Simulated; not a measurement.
# Os chain started as a zigzag, moments started antiparallel: one chain at several levels of theory, part 2 of 4

Aim: how far do the period, the moment and the conductance of the Os chain started as a zigzag, moments started antiparallel depend on the functional, the datasets and spin-orbit coupling, and at what cost?

DFT PBE, plane waves, PAW; relaxation of a chain's period (the session's first sound run).

So far. Step 2 (Relaxing the period, level PBE, cutoff 420 eV): The cell's length comes to 3.733 Å with no moment. That is -23 % against the start, more than a small adjustment.

### 3. The perfect wire, level PBE, cutoff 420 eV

This step: DFT PBE, plane waves, PAW; channels and complex bands of a perfect chain.

At the relaxed period the Bloch states of the perfect chain are found at each energy: those that move forward count the open channels, and those that decay describe how a disturbance dies away inside the wire itself. An energy step of 0.035 eV is under the 0.039 eV that the program asks for its thermal average at 300 K.

input.yaml

```yaml
crystal:
  lattice:
    - [9.0, 0.0, 0.0]
    - [0.0, 7.5, 0.0]
    - [0.0, 0.0, 3.733289844]
  atoms:
    - { symbol: Os, position: [0.431632345, 0.5, 0.0] }
    - { symbol: Os, position: [0.568367655, 0.5, 0.5] }
kpoints:
  mp_grid: { grid: [1, 1, 22] }
  band_path: { path: ["Γ", Z], npoints: 60 }
scf:
  occupations: { method: fermi_dirac, width: 0.05 }
hamiltonian:
  xc: pbe
output:
  transmission:
    e_range: [-2, 2]
    de: 0.035
    kmesh: [1, 1]
    reduced_basis: true
    leads: [[0, 0]]
  dos: { projected: true, e_range: [-6, 4] }
  write_potential: true
  write_density: true
  volumetric_format: npy
  elf: true
```

Launch:

```bash
> dft run input.yaml --threads 4 --pin off --max-ram 8192MiB --backend cpu --events-out ev --progress --plain --runs-dir out
```

Numbers of over 12 decimals in the logs are rounded to 6 here.

What it wrote:

```text
[...]
Crystal: 2 atoms, lattice volume = 251.997 Å³
Basis set: ecut = 420 eV, 4927 PW (Γ)
Bands: 20, of which v1, the nominal top of the filled ones, is band 16 counted from 1 (15 counted from 0)
Symmetry: 8 space group operations
[...]
k-points: 12 of 22
[...]
SCF iter   1: F=—  HF=-22761.289949 eV  |F-HF|=—  |Δ(HF+E_count)|=         —  Δρ=5.65e-3  dr2=6.06e-2  ethr=1.77e-3  ⟨swp⟩=5.9  Hψ=1121  notcnv=0
[...]
SCF iter   7: F=-22761.290363 eV  HF=-22761.290363 eV  |F-HF|=1.14e-7  |Δ(HF+E_count)|=   1.56e-7  Δρ=6.25e-6  dr2=9.36e-8  ethr=3.13e-10  ⟨swp⟩=1.5  Hψ=672  notcnv=0
SCF 1 converged in 7 iterations: F = -22761.290363 eV  dr2 = 9.36e-8
[...]
NSCF: frozen V_eff on 61 k-points
transmission: 5 of 30 steps passed
transmission: 10 of 30 steps passed
[...]
transmission: 30 of 30 steps passed
WARN: The output density's exchange-correlation potential varies sharply where the density is thin. Do not read a vacuum level from v_tot or v_xc, or from such a field of the output density. On a cell that repeats whose density bears no net charge and no dipole along the vacuum's axis use v_es (v_loc + v_h of the components); under efield.dipole_correction with no amplitude use v_es + v_field, which holds any externa [...]
SCF converged after 7 iterations
Free energy (F): -22761.290363 eV
[...]
Internal energy: -22761.260747 eV  (E = F + TS)
E sigma→0 (E₀):  -22761.275555 eV
Entropy (-TS):   -0.029616 eV (-14.808 meV/atom)
Fermi energy:    -0.876027 eV
[...]
--- Band table (eV; the first three rows and the last of 12) ---
  k-point 0: bands = [... 12 lower, -3.3018, -2.7702, -1.9180, -0.6484, -0.3485, -0.1785, 0.1127, 0.4505]
  k-point 1: bands = [... 12 lower, -3.2933, -2.7975, -1.8847, -0.6528, -0.5536, -0.1513, 0.2774, 0.3930]
  k-point 2: bands = [... 12 lower, -3.2686, -2.8768, -1.7890, -0.9145, -0.6709, -0.0643, 0.2812, 0.5223]
  k-point 11: bands = [... 12 lower, -2.5477, -2.5477, -1.8485, -1.8485, -0.2235, -0.2235, 1.0772, 1.0772]
--- Transmission ---
  basis      : 595 plane waves across, 5 finite elements along
  points     : 1, standing for a mesh of 1 x 1
  filling    : by the input's occupations and mesh, since the crystals that have channels conduct as metals do. If one of these is a semiconductor, that mesh has misplaced its level
  energies   : 115 from -2.000000 to 1.990000 eV about the Fermi level, 0.035000 eV apart; the leads are filled to 0.000000 eV, and channels, transmission and decay are at -0.005000 eV
  crystal 0  : Os2, at the sites [0, 0], period 3.7333 Å: whole cells are its period
    offset         : up to 0.0000 Å between an atom of the period and one for which it stands
    filled         : 8.8 meV under the level at which it is neutral
    channels       : 3.000000e0 a spin
    conductance    : 3.4434e14 S/m² at 300 K; may be off by some 0.0 % by where its bands' edges are placed, 0.0 % from the distance to neutral
```

It took 29 s on 4 threads of Arm Neoverse V2, shared host; peak memory 0.7 GiB; 96 s of CPU time.

This step gave:

* energy at zero smearing: -22761.2756 eV
* channels at the energy nearest the Fermi level, one spin: 3
* conductance of the lead as this run defines it: 3.000 G₀
* band gap: 0 eV

Table of open channels of the lead, one spin by energy, zero at the Fermi level:

| energy (eV) | open channels of the lead, one spin |
| --- | --- |
| -2.000 | 3 |
| -1.510 | 0 |
| -0.985 | 3 |
| -0.495 | 3 |
| -0.005 | 3 |
| 0.485 | 2 |
| 1.010 | 3 |
| 1.500 | 2 |

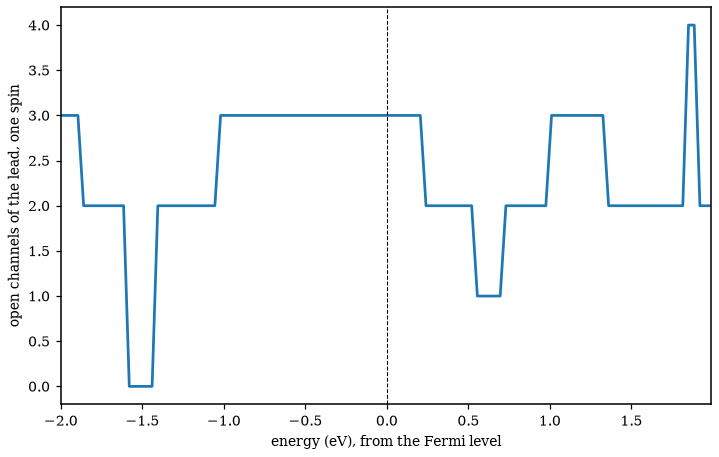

Open channels of the lead, one spin against energy.

The slowest values at each energy, most degenerate partners merged, listed up to 1.5 1/Å. The Im kz of the slowest decaying states by energy, zero at the Fermi level:

| energy (eV) | decay 1 (Å⁻¹) | decay 2 (Å⁻¹) | decay 3 (Å⁻¹) | decay 4 (Å⁻¹) |
| --- | --- | --- | --- | --- |
| -2.000 | 0.178 | 0.338 | 0.732 | 1.06 |
| -1.510 | 0.0935 | 0.102 | 0.262 | 0.272 |
| -0.985 | 0.249 | 0.403 | 0.547 | 0.850 |
| -0.495 | 0.295 | 0.445 | 0.554 | 0.642 |
| -0.005 | 0.305 | 0.316 | 0.543 | 0.895 |
| 0.485 | 0.256 | 0.298 | 0.447 | 0.823 |
| 1.010 | 0.267 | 0.375 | 0.632 | 0.739 |
| 1.500 | 0.0984 | 0.199 | 0.520 | 0.657 |

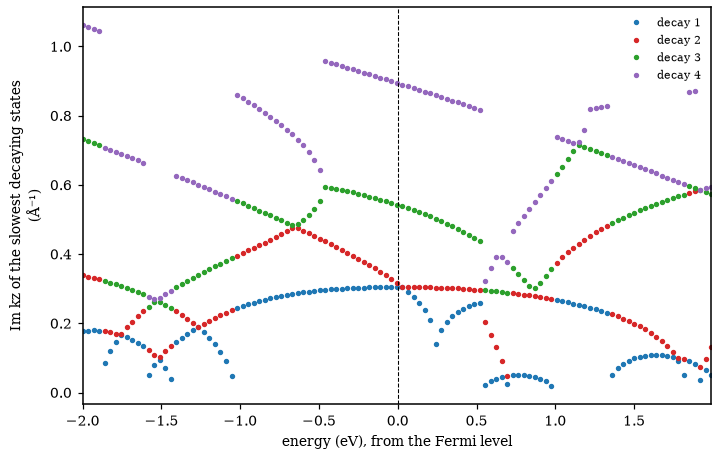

Im kz of the slowest decaying states, plotted against energy.

The electronic bands at the labelled points (eV, zero at the Fermi level):

| point | band 13 | band 14 | band 15 | band 16 | band 17 | band 18 | band 19 | band 20 |
| --- | --- | --- | --- | --- | --- | --- | --- | --- |
| Γ | -2.43 | -1.89 | -1.04 | 0.23 | 0.53 | 0.70 | 0.99 | 1.33 |
| Z | -1.67 | -1.67 | -0.97 | -0.97 | 0.65 | 0.65 | 1.95 | 1.95 |

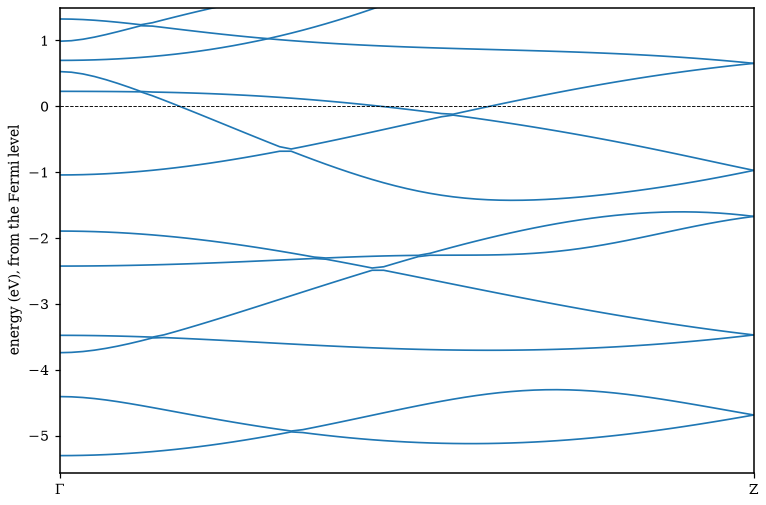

Electronic bands along the path.

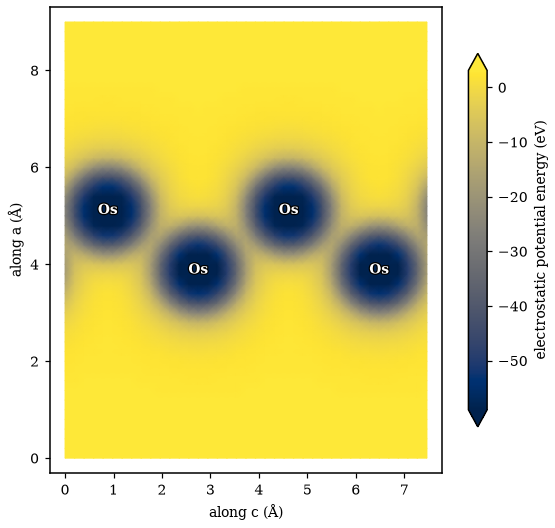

Electrostatic potential energy in the ca plane at fractional y = 0.500, with atoms of Os within 0.2 Å of it. With pseudopotentials it is smooth inside the atoms' cores, unlike the true potential. The map starts off the cell's origin, so that atoms lie inside it.

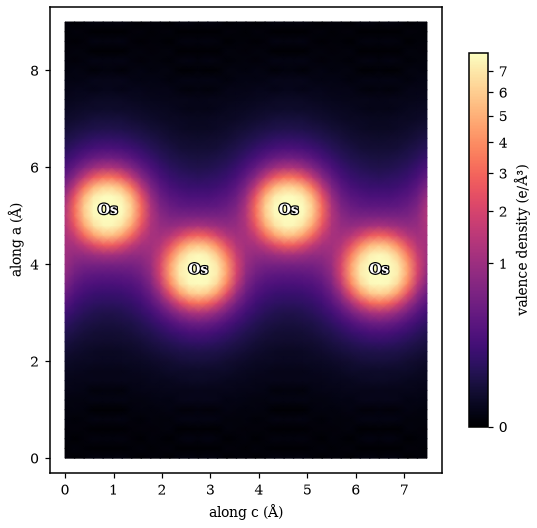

Valence density in the ca plane at fractional y = 0.500, with atoms of Os within 0.2 Å of it. It is the smooth field of the valence electrons, not physical close to the nuclei. The map starts off the cell's origin, so that atoms lie inside it. The colour scale is stretched toward low values.

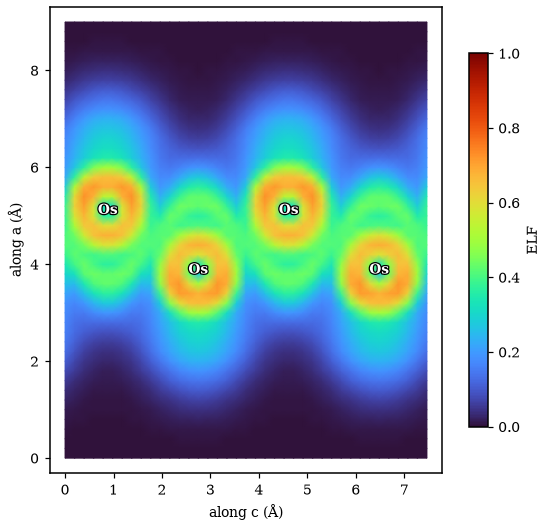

ELF in the ca plane at fractional y = 0.500, with atoms of Os within 0.2 Å of it. It is the smooth field of the valence electrons, not physical close to the nuclei. The map starts off the cell's origin, so that atoms lie inside it.

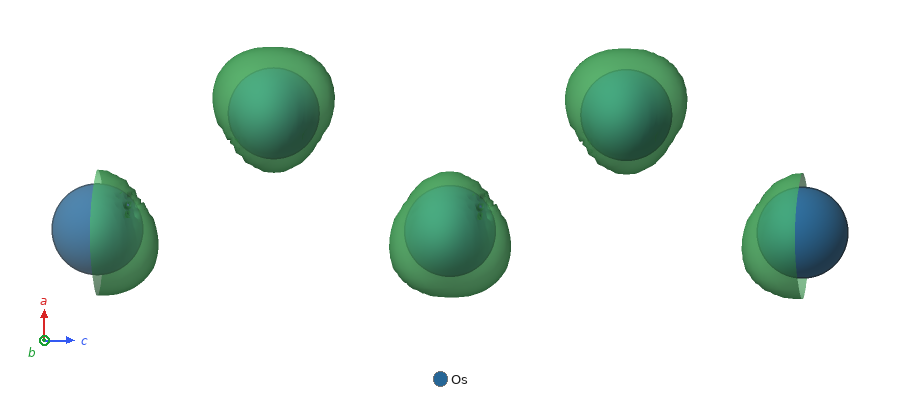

Surface of ELF = 0.65. 1×1×2 cells are drawn.

By hand: the program gives 3.4434 × 10^14 S/m² over the cell's cross-section of 67.50 Å² = 6.750 × 10^-19 m², so one cell conducts 2.324 × 10^-4 S. Divided by G0 = 2e²/h = 7.748 × 10^-5 S this is 3.00 G0, a resistance of 4.30 kΩ.

At the computed energy nearest the Fermi level there are 3 channels a spin, and the thermal average gives 3.00 G₀.

### 4. The relaxed wire

This step: DFT RPBE, plane waves, PAW; relaxation of a chain's period.

The relaxation is repeated under another functional. RPBE strengthens the exchange enhancement and tends to longer, weaker bonds than PBE.

input.yaml

```yaml
crystal:
  lattice:
    - [9.0, 0.0, 0.0]
    - [0.0, 7.5, 0.0]
    - [0.0, 0.0, 4.8314892281]
  atoms:
    - { symbol: Os, position: [0.428640322, 0.5, 0.0], spin: 1.5 }
    - { symbol: Os, position: [0.571359678, 0.5, 0.5], spin: -1.5 }
magnetization:
  spin_polarized: true
kpoints:
  mp_grid: { grid: [1, 1, 17] }
scf:
  occupations: { method: fermi_dirac, width: 0.05 }
hamiltonian:
  xc: rpbe
relax:
  cell: { fix: [a, b, alpha, beta, gamma] }
  max_steps: 60
```

What it wrote:

```text
[...]
Crystal: 2 atoms, lattice volume = 326.126 Å³
Basis set: ecut = 420 eV, 6367 PW (Γ), exchange–correlation on 128×108×72 points (8 copies of the dense FFT grid, shifted against one another)
Bands: 22, of which v1, the nominal top of the filled ones, is band 16 counted from 1 (15 counted from 0)
Symmetry: 4 space group operations
[...]
-0.000000       0.000000      -0.002826
  P = ⅓ Tr σ = -0.0714 GPa (-0.714 kbar)
--- Relaxed structure (10 steps of the walk, 10 accepted, 1 SCFs on fresh bases) ---
[...]
cell:  # Å, volume = 253.2181 Å³
    - [9.0, 0, 0]
    - [0, 7.5, 0]
    - [0, 0, 3.751379]
  atoms:
    - { symbol: Os, position: [0.431458, 0.500000, 0] }
    - { symbol: Os, position: [0.568542, 0.500000, 0.500000] }
[key lines of the parts left out:]
SCF converged after 9 iterations
Magnetization: -0.0000 μB (16.0000 up, 16.0000 down)
Free energy (F): -22788.263353 eV
Fermi energy:    -0.798576 eV
```

Elapsed: 40 s, on 4 threads; peak memory 0.62 GiB; 2.5 min of CPU time.

Step by step:

| step | energy less that of the first step (eV) | largest force component (eV/Å) | pressure (GPa) | volume (Å³) |
| --- | --- | --- | --- | --- |
| 1 | 0.0000 | 3.3252 | -3.43 | 326.13 |
| 2 | -1.0263 | 0.5154 | -2.29 | 319.35 |
| 3 | -1.6205 | 0.8138 | -1.61 | 303.55 |
| 4 | -2.4168 | 1.0729 | -1.95 | 287.63 |
| 5 | -2.9981 | 0.7015 | -1.81 | 271.72 |
| 6 | -3.1631 | 2.2486 | 1.02 | 255.85 |
| 7 | -3.2600 | 0.5256 | -0.29 | 252.64 |
| 8 | -3.2647 | 0.0531 | -0.10 | 253.82 |
| 9 | -3.2651 | 0.0125 | -0.08 | 253.28 |
| 10 | -3.2651 | 0.0019 | -0.07 | 253.22 |
| 11* | -3.2620 | 0.0022 | -0.07 | 253.22 |

Relaxation steps marked * repeat the geometry before them on a plane-wave basis chosen anew for their cell, so energy and pressure can jump there.

The run keeps the 4 symmetry operations that it works with, so distortions that break them were not tested.

```csv
cell as run,before,after,change
c (Å),4.831,3.751,-22.4 %
```

The atoms that moved most (Å, along periodic axes as changes of fractional coordinates times the final cell, across vacuum about the mean position):

```
atom      dx     dy     dz  length
 Os1   0.025  0.000  0.000   0.025
 Os2  -0.025  0.000  0.000   0.025
```

Final coordinates:

```xyz
2
Lattice="9.0000 0.0000 0.0000 0.0000 7.5000 0.0000 0.0000 0.0000 3.7514" Properties=species:S:1:pos:R:3
Os    3.8831    3.7500    0.0000
Os    5.1169    3.7500    1.8757
```

The cell's length comes to 3.751 Å, +0.5 % against the first run, with no moment. That is -22 % against the start, more than a small adjustment.

The cell shrank by 22.4 % in its periodic edges. First to last step the energy falls by 3.262 eV, across changes of basis; the largest move, 0.025 Å, is that of Os1 and 1 other atom alike.

### 5. The wire at its relaxed period, level RPBE, cutoff 420 eV

This step: DFT RPBE, plane waves, PAW; channels and complex bands of a perfect chain.

The channels are counted again under RPBE, at the period that it gave.

input.yaml

```yaml
crystal:
  lattice:
    - [9.0, 0.0, 0.0]
    - [0.0, 7.5, 0.0]
    - [0.0, 0.0, 3.7513786453]
  atoms:
    - { symbol: Os, position: [0.431457989, 0.5, 0.0] }
    - { symbol: Os, position: [0.568542011, 0.5, 0.5] }
kpoints:
  mp_grid: { grid: [1, 1, 22] }
  band_path: { path: ["Γ", Z], npoints: 60 }
scf:
  occupations: { method: fermi_dirac, width: 0.05 }
hamiltonian:
  xc: rpbe
output:
  transmission:
    e_range: [-2, 2]
    de: 0.035
    kmesh: [1, 1]
    reduced_basis: true
    leads: [[0, 0]]
  dos: { projected: true, e_range: [-6, 4] }
```

What it wrote:

```text
[...]
Crystal: 2 atoms, lattice volume = 253.218 Å³
Basis set: ecut = 420 eV, 4959 PW (Γ)
Bands: 20, of which v1, the nominal top of the filled ones, is band 16 counted from 1 (15 counted from 0)
Symmetry: 8 space group operations
[...]
k-points: 12 of 22
[...]
k-point 11: bands = [... 12 lower, -2.4606, -2.4606, -1.7633, -1.7633, -0.1623, -0.1623, 1.1665, 1.1665]
--- Transmission ---
  basis      : 595 plane waves across, 5 finite elements along
  points     : 1, standing for a mesh of 1 x 1
[...]
crystal 0  : Os2, at the sites [0, 0], period 3.7514 Å: whole cells are its period
[...]
filled         : 8.5 meV under the level at which it is neutral
    channels       : 3.000000e0 a spin
[...]
[key lines of the parts left out:]
SCF converged after 8 iterations
Free energy (F): -22788.259535 eV
Fermi energy:    -0.809695 eV
```

Elapsed: 25 s, on 4 threads; peak memory 0.68 GiB.

Open channels of the lead, one spin against energy, zero at the Fermi level:

| energy (eV) | open channels of the lead, one spin |
| --- | --- |
| -2.000 | 3 |
| -1.790 | 2 |
| -1.615 | 2 |
| -1.405 | 0 |
| -1.195 | 2 |
| -0.985 | 3 |
| -0.810 | 3 |
| -0.600 | 3 |
| -0.390 | 3 |
| -0.215 | 3 |
| -0.005 | 3 |
| 0.205 | 3 |
| 0.415 | 2 |
| 0.590 | 1 |
| 0.800 | 2 |
| 1.010 | 3 |
| 1.185 | 3 |
| 1.395 | 2 |
| 1.605 | 2 |
| 1.815 | 2 |

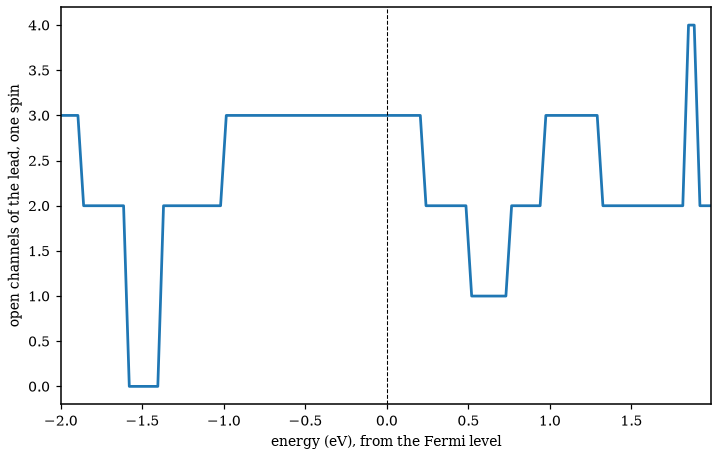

Open channels of the lead, one spin against energy.

At the computed energy nearest the Fermi level there are 3 channels a spin, and the thermal average gives 3.00 G₀.

### 6. Relaxing the period

This step: DFT PBEsol, plane waves, PAW; relaxation of a chain's period.

The relaxation is repeated under another functional. PBEsol weakens PBE's gradient terms and usually lands between LDA and PBE.

input.yaml

```yaml
crystal:
  lattice:
    - [9.0, 0.0, 0.0]
    - [0.0, 7.5, 0.0]
    - [0.0, 0.0, 4.8314892281]
  atoms:
    - { symbol: Os, position: [0.428640322, 0.5, 0.0], spin: 1.5 }
    - { symbol: Os, position: [0.571359678, 0.5, 0.5], spin: -1.5 }
magnetization:
  spin_polarized: true
kpoints:
  mp_grid: { grid: [1, 1, 17] }
scf:
  occupations: { method: fermi_dirac, width: 0.05 }
hamiltonian:
  xc: pbesol
relax:
  cell: { fix: [a, b, alpha, beta, gamma] }
  max_steps: 60
```

What it wrote:

```text
[...]
Crystal: 2 atoms, lattice volume = 326.126 Å³
Basis set: ecut = 420 eV, 6367 PW (Γ), exchange–correlation on 128×108×72 points (8 copies of the dense FFT grid, shifted against one another)
Bands: 22, of which v1, the nominal top of the filled ones, is band 16 counted from 1 (15 counted from 0)
Symmetry: 4 space group operations
[...]
0.000000      -0.143452       0.000000
       -0.000000       0.000000      -0.003139
  P = ⅓ Tr σ = -0.0611 GPa (-0.611 kbar)
--- Relaxed structure (10 steps of the walk, 10 accepted, 1 SCFs on fresh bases) ---
[...]
cell:  # Å, volume = 249.5641 Å³
    - [9.0, 0, 0]
    - [0, 7.5, 0]
    - [0, 0, 3.697245]
  atoms:
    - { symbol: Os, position: [0.432116, 0.5, 0] }
    - { symbol: Os, position: [0.567884, 0.5, 0.5] }
[key lines of the parts left out:]
SCF converged after 8 iterations
Magnetization: -0.0000 μB (16.0000 up, 16.0000 down)
Free energy (F): -22493.272236 eV
Fermi energy:    -0.867298 eV
```

It took 42 s on 4 threads; peak memory 0.62 GiB.

Step by step:

```
step  energy less that of the first step (eV)  largest force component (eV/Å)  pressure (GPa)  volume (Å³)
   1                                   0.0000                          3.8211           -3.93       326.13
   2                                  -1.2687                          0.8123           -2.96       319.20
   3                                  -2.1353                          0.1972           -2.80       303.30
   4                                  -2.8455                          1.9177           -1.45       287.39
   5                                  -3.7295                          0.3633           -2.06       271.89
   6                                  -4.0860                          0.4939           -0.96       256.03
   7                                  -4.1189                          0.7066            0.55       247.49
   8                                  -4.1305                          0.1144           -0.13       249.62
   9                                  -4.1307                          0.0134           -0.06       249.59
  10                                  -4.1307                          0.0004           -0.06       249.56
 11*                                  -4.1284                          0.0001           -0.06       249.56
```

Relaxation steps marked * repeat the geometry before them on a plane-wave basis chosen anew for their cell, so energy and pressure can jump there.

The run keeps the 4 symmetry operations that it works with, so distortions that break them were not tested.

```csv
cell as run,before,after,change
c (Å),4.831,3.697,-23.5 %
```

The atoms that moved most (Å, along periodic axes as changes of fractional coordinates times the final cell, across vacuum about the mean position):

| atom | dx | dy | dz | length |
| --- | --- | --- | --- | --- |
| Os1 | 0.031 | 0.000 | 0.000 | 0.031 |
| Os2 | -0.031 | 0.000 | 0.000 | 0.031 |

Final coordinates:

```
Os
1.0
     9.00000    0.00000    0.00000
     0.00000    7.50000    0.00000
     0.00000    0.00000    3.69725
Os
2
Direct
  0.43212 0.50000 0.00000
  0.56788 0.50000 0.50000
```

The cell's length comes to 3.697 Å, -1.0 % against the first run, with no moment. That is -23 % against the start, more than a small adjustment.

The cell shrank by 23.5 % in its periodic edges. First to last step the energy falls by 4.128 eV, across changes of basis; the largest move, 0.031 Å, is that of Os1 and 1 other atom alike.

[end of part 2 of 4]

[Logs are printed without paths, hosts, clocks, repeated set-up lines and the standing remarks that a program may print on its own settings, such as how far it seeks lower states.]

[Hosts, paths, dates, database ids (printed as entryN), source tags and the programs' standing remarks are cut or masked in the printed files.]
